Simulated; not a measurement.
System: MoSe$_{2}$, space group R3m (No. 160), 3 atoms in the cell, a structure borrowed from another compound.

```
Mo Se
1.0
     1.64554    2.85017    0.00000
    -1.64554    2.85017    0.00000
    -1.64554    0.95005    6.40512
Mo Se
1 2
Cartesian
  0.0000 0.0000 0.0000
  -1.6455 2.8502 4.8038
  0.0000 1.9001 1.6077
```

DFT with r2SCAN, PAW plane waves, no spin polarisation, 9×9×9 k mesh, 500 eV cutoff.

What will the band structure look like? The path is Γ–T–H2–H0–L–Γ–S0–S2–F–Γ.

A semiconductor. The gap along this path is 0.86 eV and indirect, from the valence-band top at T to the conduction-band bottom between S0 and S2; the smallest direct gap is 1.53 eV, between S0 and S2. The top valence level at T is a single band, not degenerate (spin aside). The top valence band spans 1.7 eV and the lowest conduction band 1.7 eV. The direct gaps are 1.58 eV at H2, 1.54 eV at S0 and 1.54 eV at S2.

The structure was built from a prototype or by substitution, so it need not be a known phase. The atoms aren't at rest in this cell (largest force 1.0 eV/Å), so the relaxed material can differ. The cell is at 7 GPa in this functional.

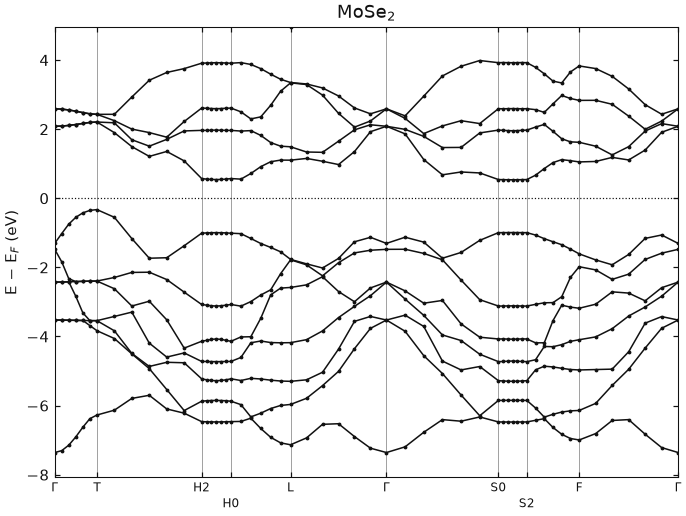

Band structure. Energies are counted from the Fermi level. The path runs straight from each named point to the next. The path has few k points, so lines between them are rough.

Time and hardware: the run behind this (3 atoms in its input) took 67 s of wall time on one thread (processor not recorded). The program was a development build.
